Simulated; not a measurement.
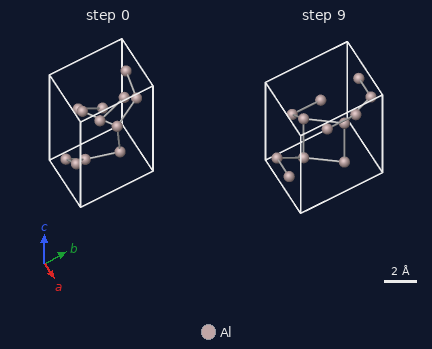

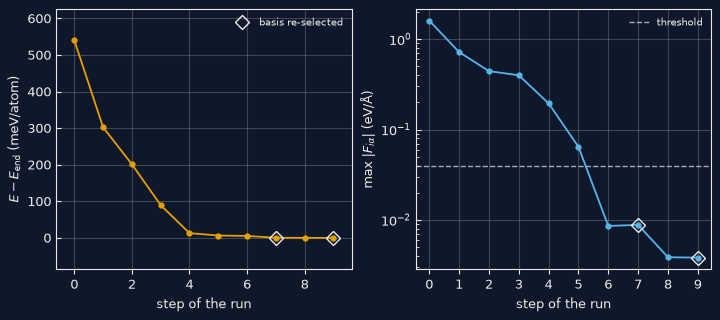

First and last geometry of a relaxation of crystalline Al (a generated structure, set up in P6_522) (coarse preliminary run), with the history of the run. Style: ball-and-stick. Shown: the cell of the calculation, from a free direction.

All numbers below come from DFT PBE, scalar-relativistic, plane waves, PAW. Set-up: plane-wave cutoff 420 eV; k-point mesh 3 × 3 × 4; occupations gaussian; smearing width 0.1 eV; no spin polarisation; cell and atoms relaxed; force threshold 0.04 eV/Å; at most 70 steps.

Question: Did the run converge, and what did it change?

Answer: It converged. The largest moves relative to the cell, 0.59 Å, are those of Al atoms. The volume changes by +16.6 %, with a = b 6.673 → 7.545 Å (+13.1 %), c 6.045 → 5.513 Å (−8.8 %). Near-neighbour distances that change, for instance: Al–Al 3.906 → 2.756 Å, Al–Al 2.366 → 2.756 Å, Al–Al 2.383 → 2.629 Å, Al–Al 2.466 → 2.624 Å. New near contacts form: Al–Al (3.91 → 2.76 Å). Among the angles between lasting bonds that change: Al–Al–Al 98.8° → 117.9°, Al–Al–Al 108.4° → 90.0°, Al–Al–Al 133.9° → 117.9°. The space group (tolerance 0.01 Å) goes from P6_522 (No. 179) to P6_422 (No. 181). The energy falls by 540 meV per atom in 7 accepted moves (9 points after the start). Largest force component: 1.6 eV/Å at the start, 0.0038 eV/Å at the end. The pressure goes from 16.51 to 0.03 GPa. The SCF was repeated twice at an unchanged geometry on a basis and grid sized afresh for the cell, which shifted the energy by 5.0 meV per atom at most. The run took 2.2 min on 1 thread of Intel(R) Xeon(R) Processor @ 2.50GHz (Skylake/Cascade Lake), with other jobs on the host, peak memory 0.44 GiB.

```csv
step,"E − E(0), meV/atom","largest force component, eV/Å","pressure, GPa","volume, Å³/atom",note
0,0.00,1.6076,16.51,19.426,
1,-237.56,0.7216,4.12,22.346,
2,-338.81,0.4440,0.45,23.458,
3,-450.57,0.3994,-1.18,23.549,
4,-527.07,0.1953,-1.56,23.300,
5,-533.58,0.0645,0.77,22.264,
6,-534.71,0.0086,0.05,22.545,
7,-539.71,0.0088,0.26,22.545,"same geometry, new basis"
8,-539.95,0.0039,0.03,22.645,
9,-539.98,0.0038,0.03,22.645,"same geometry, new basis"
```
